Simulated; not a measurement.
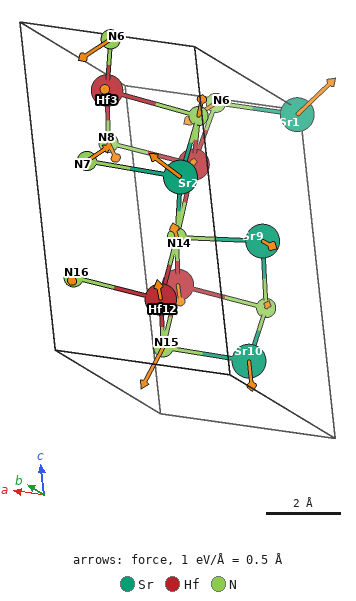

Starting geometry of a crystal of SrHfN₂ (built on the LiScO2-141 type type) with the computed forces as orange arrows. Style: ball-and-stick. Shown: the cell of the calculation, reduced to other axes, from a free direction. Lengths and directions refer to the drawn axes.

Case: shaken.

Theory: DFT, PBEsol, plane waves, PAW.

Input
```yaml
crystal:
  lattice:
    - [-4.8700485884, 4.8625322927, 9.7122061465]
    - [2.3993669971, -2.4031162749, 4.8244931066]
    - [2.4252697846, 2.3933617653, -4.8421576731]
  atoms:
    - { symbol: Sr, position: [0.0162969207, -0.006614556, 0.0221708647] }
    - { symbol: Sr, position: [0.3890884631, 0.2835962582, 0.5367727925] }
    - { symbol: Hf, position: [0.1175641877, 0.7403367926, 0.4865956061] }
    - { symbol: Hf, position: [0.2517107173, 0.4935351198, -0.0060133475] }
    - { symbol: "N", position: [0.1470186916, 0.3128773122, 0.0247323814] }
    - { symbol: "N", position: [0.0137462868, 0.5305207728, 0.5447340866] }
    - { symbol: "N", position: [0.3895406068, 0.7236158398, 0.0389943628] }
    - { symbol: "N", position: [0.2272497409, 0.9725458649, 0.4846451173] }
    - { symbol: Sr, position: [0.4943273156, -0.0120807677, -0.0313798188] }
    - { symbol: Sr, position: [0.8540253147, 0.2434856357, 0.466306665] }
    - { symbol: Hf, position: [0.6130858742, 0.7404751197, 0.4811484955] }
    - { symbol: Hf, position: [0.7609002127, 0.5081106069, 0.0302913357] }
    - { symbol: "N", position: [0.6382145413, 0.285176373, 0.001317483] }
    - { symbol: "N", position: [0.5145955084, 0.5286905476, 0.490588599] }
    - { symbol: "N", position: [0.8602649188, 0.7273177981, 0.0322753386] }
    - { symbol: "N", position: [0.7333362041, 0.9793036912, 0.4928772799] }
kpoints:
  mp_grid: { grid: [6, 6, 6] }
hamiltonian:
  xc: pbesol
scf:
  occupations: { method: fermi_dirac, width: 0.05 }
relax:
  f_tol: 0.01
  cell: {}
  max_steps: 120
output:
  write_density: true
  write_potential: true
  elf: true
  volumetric_format: npy
```

Question: Is this structure relaxed? If not, where do the atoms go?

Answer: It isn't relaxed: the largest force vector, on Sr1, is 3.34 eV/Å. The final displacements follow the starting forces only in part (cosine between the two patterns 0.48). The atom that moves furthest relative to the cell is Hf12 (0.44 Å along [3 −2 2]). Largest moves by element: Hf 0.44 Å, N 0.40 Å, Sr 0.27 Å. Cell: a 4.825 → 5.215 Å (+8.1 %), b 5.900 → 5.893 Å (−0.1 %), c 9.040 → 9.468 Å (+4.7 %), α 77.3° → 82.0°, β 74.9° → 73.5°, γ 66.1° → 64.0°. Volume +11.3 %. Among the contacts that change: Hf12–N16 2.403 → 3.233 Å, N6–Hf12 2.409 → 3.233 Å, Hf11–N13 2.472 → 3.233 Å, Hf4–N8 2.479 → 3.233 Å. Near contacts open: Hf11–N13 (2.47 → 3.23 Å), Hf12–N16 (2.40 → 3.23 Å), Hf4–N14 (2.40 → 3.23 Å), Hf4–N8 (2.48 → 3.23 Å). Among the angles between lasting bonds that change: N14–Hf11–N16 177.5° → 148.4°, N6–Hf3–N8 175.2° → 148.4°, Sr9–N13–Hf12 177.2° → 152.4°. The space group (tolerance 0.01 Å) goes from P1 (No. 1) to Fdd2 (No. 43). After 10 accepted moves (12 points after the start) the energy has fallen by 4.070 eV per cell of the calculation. Largest force component: 2.9 eV/Å at the start, 0.00091 eV/Å at the end. The pressure goes from 4.38 to 0.00 GPa. The SCF was repeated twice at an unchanged geometry on a basis and grid sized afresh for the cell, which shifted the energy by 0.115 eV per cell of the calculation at most. The run took 2 min on 1 × NVIDIA H100 80GB HBM3 with 2 threads of AMD EPYC 7R13 Processor (Zen 3) (shared host), peak memory 1.5 GiB.
